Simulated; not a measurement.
Structure (in its standard cell), coordinates from a relaxation with DFT, PBEsol, plane waves (420 eV) with PAW, scalar-relativistic; the starting structure was generated, so it need not be a known form of this composition:

```cif
data_structure
_symmetry_space_group_name_H-M 'P6/mmm'
_symmetry_Int_Tables_number 191
_cell_length_a 4.1859
_cell_length_b 4.1859
_cell_length_c 2.2551
_cell_angle_alpha 90.000
_cell_angle_beta 90.000
_cell_angle_gamma 120.000
_cell_volume 34.22
loop_
_atom_site_label
_atom_site_type_symbol
_atom_site_symmetry_multiplicity
_atom_site_Wyckoff_symbol
_atom_site_fract_x
_atom_site_fract_y
_atom_site_fract_z
_atom_site_occupancy
Cr1 Cr 1 a 0.00000 0.00000 0.00000 1
Cr2 Cr 2 d 0.33333 0.66667 0.50000 1
```

Q: Predict the [100] zone-axis pattern (200 kV, kinematic, B = 0.5 Å²).

A: The spots form a rectangular net whose two shortest vectors correspond to d = 3.63 Å and 2.26 Å, 90.0° apart. They are 0 1 0 (itself too weak to see) and 0 0 1. The pattern has symmetry 2mm. Reflections such as 0 1 0, 0 2 0, 0 1 -2 are allowed by the space group alone, but for these atoms absent or too weak to see.

Strongest reflections with d > 0.87 Å, one of each family (|F|² from tabulated Gaussian fits of the electron scattering factors, times a small damping for the curvature of the Ewald sphere):

```csv
hkl,d (Å),I (strongest = 100)
0 1 1,1.915,100
0 3 0,1.208,77
0 0 2,1.128,63
0 2 1,1.413,52
0 0 1,2.255,34
0 3 1,1.065,6
```

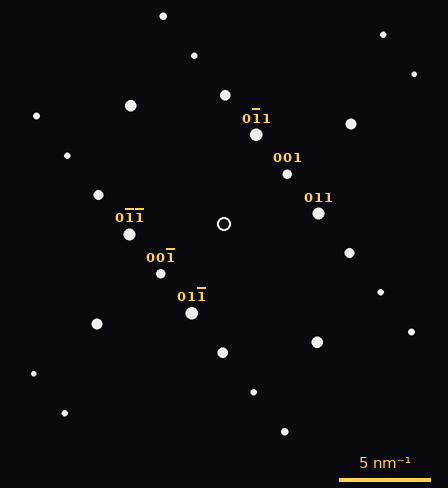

Calculated pattern, seen from the source side with [100] pointing towards the source.

The PBEsol relaxation behind this (3 atoms in its input) took 42 s (wall time) on 2 threads of Intel Xeon 6975P-C (Granite Rapids). Launch command: `dft run input.yaml --threads 2 --pin off --max-ram 5120MiB --backend cpu --events-out ev --progress --plain --runs-dir out`. The host was shared, so the time is rough. The program was a development build.
